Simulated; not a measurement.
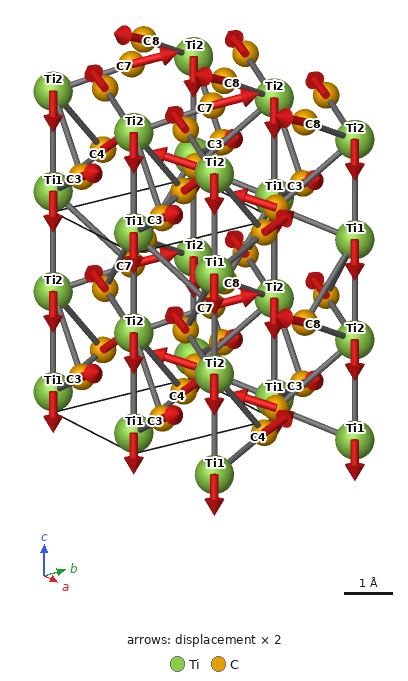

A relaxation of solid TiC3 (built on the random type) (coarse preliminary run). The starting structure is drawn; red arrows show the displacements (the part carried along by the change of the cell is left out), 2 times their true length.

The picture is a ball-and-stick view of the cell of the calculation, repeated 2 × 1 × 2 with one cell outlined, seen slightly off an axis.

Case: random cell with space group P6_3cm (No. 185).

Method: DFT PBE, scalar-relativistic, plane waves, PAW.

Input
```yaml
crystal:
  lattice:
    - [4.7465393203, 0.0, 0.0]
    - [-2.3732696602, 4.1106236315, 0.0]
    - [0.0, 0.0, 4.3368027343]
  atoms:
    - { symbol: Ti, position: [0.0, 0.0, 0.1027731577] }
    - { symbol: Ti, position: [0.0, 0.0, 0.6027731577] }
    - { symbol: C, position: [0.3553368618, 0.0, 0.25] }
    - { symbol: C, position: [0.0, 0.3553368618, 0.25] }
    - { symbol: C, position: [0.6446631382, 0.6446631382, 0.25] }
    - { symbol: C, position: [0.6446631382, 0.0, 0.75] }
    - { symbol: C, position: [0.3553368618, 0.3553368618, 0.75] }
    - { symbol: C, position: [0.0, 0.6446631382, 0.75] }
basis:
  ecutwfc: 420
kpoints:
  mp_grid: { grid: [6, 6, 4] }
hamiltonian:
  xc: pbe
scf:
  occupations: { method: gaussian, width: 0.1 }
  lower_state_search: "off"
output:
  forces: true
  stress: true
  eigenvalues: true
relax:
  adjacent_minimum: "off"
  f_tol: 0.04
  max_steps: 70
  cell: { stress_tol: 0.4 }
```

Run as
```bash
dft run input.yaml --threads 1 --pin off --max-ram 2560MiB --backend cpu --events-out ev --progress --plain --runs-dir out
```

> What did the optimiser do to the structure, and how much energy did it gain?

The energy falls by 18.903 eV per cell of the calculation in 13 accepted moves (17 points after the start). Largest force component: 5.4 eV/Å at the start, 0.0007 eV/Å at the end. Pressure: 32.19 GPa at the start and 0.02 GPa at the end. The line search rejected the trial step at point 12 of the run, counted from 0. The SCF was repeated 3 times at an unchanged geometry on a basis and grid sized afresh for the cell, which shifted the energy by 0.323 eV per cell of the calculation at most. The largest moves relative to the cell, 0.53 Å, are those of C3, C4, C5, C6, C7 and C8. C3 goes roughly along [3 0 1]. By element the largest moves are C 0.53 Å, Ti 0.45 Å. The volume changes by −26.2 %, with a = b 4.747 → 3.517 Å (−25.9 %), c 4.337 → 5.833 Å (+34.5 %). Near-neighbour distances that change, for instance: Ti1–C6 3.421 → 2.284 Å, C3–C4 2.655 → 1.758 Å, Ti1–C3 3.126 → 2.284 Å, Ti1–Ti2 2.168 → 2.916 Å. New near contacts form: Ti1–C3 (3.13 → 2.28 Å), Ti1–C4 (3.13 → 2.28 Å), Ti1–C5 (3.13 → 2.28 Å), Ti1–C6 (3.42 → 2.28 Å). Bond angles that change, for instance: Ti1–C3–Ti2 62.9° → 79.3°. The space group (tolerance 0.01 Å) goes from P6_3cm (No. 185) to P6/mmm (No. 191). The run took 43 s on 1 thread of Intel(R) Xeon(R) 6975P-C (Granite Rapids) (shared host), peak memory 0.4 GiB.
